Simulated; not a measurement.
Al (Im-3m, No. 229): the end point of a relaxation with DFT, r2SCAN, plane waves (500 eV) with PAW, scalar-relativistic; the starting structure was generated, so it need not be a known form of this composition.

```yaml
crystal:
  lattice:
    - [3.19076, 0.00000, 0.00000]
    - [0.00000, 3.19076, 0.00000]
    - [0.00000, 0.00000, 3.19076]
  atoms:
    - { symbol: Al, position: [0.00000, 0.00000, 0.00000] }
    - { symbol: Al, position: [0.50000, 0.50000, 0.50000] }
```

**What will an iDPC-like image along [001] show? Simulated as the projected potential of neutral atoms (B = 0.5 Å²) blurred by a 1.15 Å probe, the thin-sample limit of integrated differential phase contrast. A slight drift was added.**

The columns repeat on a square net with a repeat of 2.26 Å (plane group p4mm). All columns are alike (Al). The shortest distance between visible columns is 2.26 Å in projection. Along the beam the structure repeats every 3.19 Å (by the cell; the image doesn't show it).

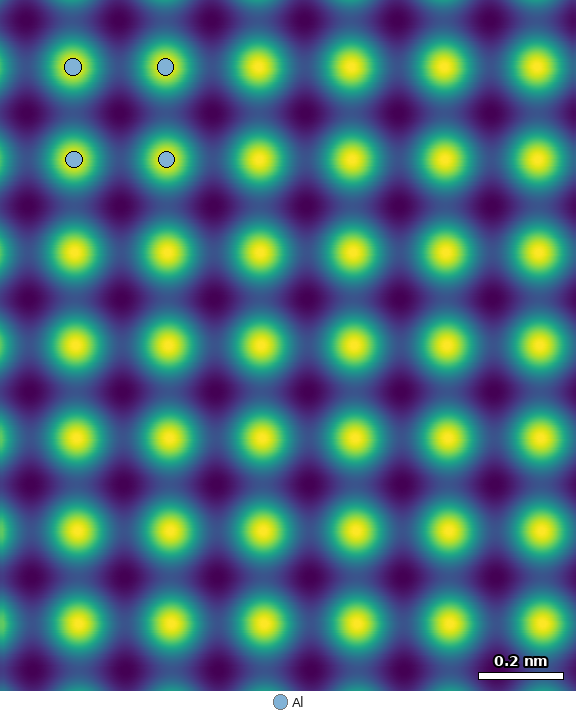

The simulated image, with the columns of the model marked in one corner.

The r2SCAN relaxation behind this took 8.6 s on one thread of Intel Xeon Platinum 8259CL (Skylake/Cascade Lake). Launch command: `dft run input.yaml --threads 1 --pin off --max-ram 3584MiB --backend cpu --events-out ev --progress --plain --runs-dir out`. The host was shared, and the program was a development build.
